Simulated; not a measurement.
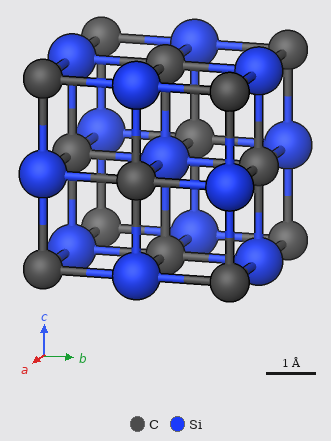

Normal modes of crystalline SiC (a generated structure) at a fixed volume, at the zone centre. Style: ball-and-stick. Shown: the conventional cell (4 times the calculation's cell), slightly off an axis. Lengths and directions refer to the drawn axes.

The calculation used DFT PBEsol, scalar-relativistic, plane waves, PAW.

Input file:
```yaml
crystal:
  lattice:
    - [0.0, 2.0171, 2.0171]
    - [2.0171, 0.0, 2.0171]
    - [2.0171, 2.0171, 0.0]
  atoms:
    - { symbol: C, position: [0.0, 0.0, 0.0] }
    - { symbol: Si, position: [0.5, 0.5, 0.5] }
basis:
  ecutwfc: 420
kpoints:
  mp_grid: { grid: [18, 18, 18] }
hamiltonian:
  xc: pbesol
scf:
  occupations: { method: fermi_dirac, width: 0.15 }
output:
  eigenvalues: true
phonons:
  method: dfpt
  eigenvectors: true
```

Run as
```bash
dft run input.yaml --threads 1 --pin off --max-ram 1228MiB --backend cpu --events-out ev --progress --plain --runs-dir out
```

The frequencies depend somewhat on the k-mesh and the smearing.

Give the spectrum at this point.

The calculation's cell holds 2 atoms, so there are 3 optical modes, in 1 level. The optical modes span T₁u. No level is unstable.

| level | symmetry | frequency (cm⁻¹) | activity |
| --- | --- | --- | --- |
| 1 | T₁u | 419 | infrared-active |

In this calculation the crystal has no gap, so free carriers would screen its infrared response.

The displacement patterns (one member of each degenerate set):

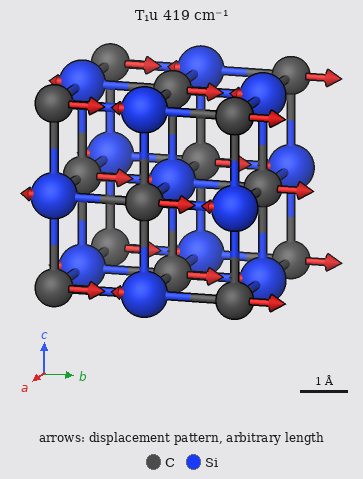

Time and hardware: the PBEsol phonon run behind this took 14 s (wall time) on one thread (processor not recorded). The program was a development build.
